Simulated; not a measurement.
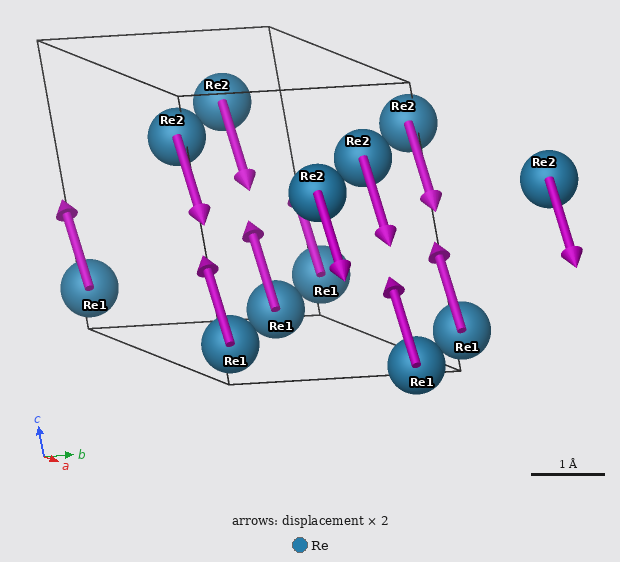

A relaxation of crystalline Re (built on the O_12 type) (coarse preliminary run). The starting structure is drawn; purple arrows show the displacements (the part carried along by the change of the cell is left out), 2 times their true length.

The picture is a ball-and-stick view of the conventional cell (2 times the calculation's cell), repeated 2 × 1 × 1 with one cell outlined, seen slightly off an axis. Lengths and directions refer to the drawn axes.

Case: O type (C2/m, No. 12).

Theory: DFT PBE, scalar-relativistic, plane waves, PAW.

The input:
```yaml
crystal:
  lattice:
    - [2.6936406323, -1.7095120726, 0.0]
    - [2.6936406323, 1.7095120726, 0.0]
    - [-1.9592733319, 0.0, 3.7370861201]
  atoms:
    - { symbol: Re, position: [0.064, 0.064, 0.153] }
    - { symbol: Re, position: [0.936, 0.936, 0.847] }
basis:
  ecutwfc: 420
kpoints:
  mp_grid: { grid: [6, 6, 6] }
hamiltonian:
  xc: pbe
scf:
  occupations: { method: gaussian, width: 0.1 }
  lower_state_search: "off"
output:
  forces: true
  stress: true
  eigenvalues: true
relax:
  adjacent_minimum: "off"
  f_tol: 0.04
  max_steps: 70
  cell: { stress_tol: 0.4 }
```

> Describe the change and its energy.

After 15 accepted moves (17 points after the start) the energy has fallen by 75008 meV per atom. The largest force component goes from 700 to 0.00052 eV/Å. Pressure: 1272.72 GPa at the start and −0.02 GPa at the end. The SCF was repeated twice at an unchanged geometry on a basis and grid sized afresh for the cell, which shifted the energy by 57.5 meV per atom at most. The largest moves relative to the cell, 0.76 Å, are those of Re1 and Re2. Re2 goes along [1 0 −2]. The volume changes by −12.8 %, with a 5.387 → 4.787 Å (−11.2 %), b 3.419 → 2.764 Å (−19.2 %), c 4.220 → 5.548 Å (+31.5 %), β 117.7° → 125.1°. Some distances before and after: Re1–Re2 1.147 → 2.774 Å, Re1–Re2 (another image) 3.461 → 2.774 Å, Re1–Re1 3.419 → 2.764 Å, Re1–Re2 (another image) 3.305 → 2.774 Å. New near contacts form: Re1–Re2 (3.46 → 2.77 Å). The space group (tolerance 0.01 Å) goes from C2/m (No. 12) to R-3m (No. 166).

Run time: the PBE cell relaxation behind this (2 atoms in its input) took 53 s (wall time) on one thread (processor not recorded). The program was a development build.
